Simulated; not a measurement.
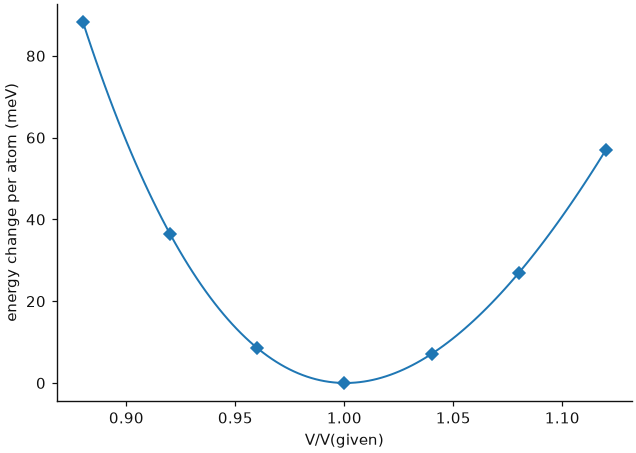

The picture above shows the energy change per atom against V/V(given) for As, space group Cmce (No. 64).

Cell as given: a = 5.985 Å, b = 5.985 Å, c = 4.735 Å, α = 90.00°, β = 90.00°, γ = 144.51°; 4 atoms.

Computed with an electronic-structure code: plane-wave DFT, scalar-relativistic PAW made under PBE with cores redone for the functional, no dispersion; the given relaxed cell is scaled uniformly, energy at zero smearing counts from the unscaled cell, pressure at the given Fermi-Dirac smearing is positive in compression. Level: r2SCAN, no spin polarisation.

wave cutoff 500 eV; smearing width 0.1 eV; k mesh 10×10×8.

V(given) is 24.62 Å³/atom.

Q: What equilibrium volume and bulk modulus follow from the curve?

A: A third-order Birch–Murnaghan fit gives V0 = 24.63 Å³/atom, B0 = 63.3 GPa and B′ = 4.3.

Limits of the calculation: bonds stretch with the cell, so the curve is stiffer than the relaxed crystal.

Time and hardware: 7 timed runs behind this (r2SCAN equation of state; inputs of 4 atoms) took 72 to 97 s of wall time each (median 84 s), on one thread of Intel Xeon Platinum 8259CL (Skylake/Cascade Lake). The hosts were shared, so the times are rough. The program was a development build.
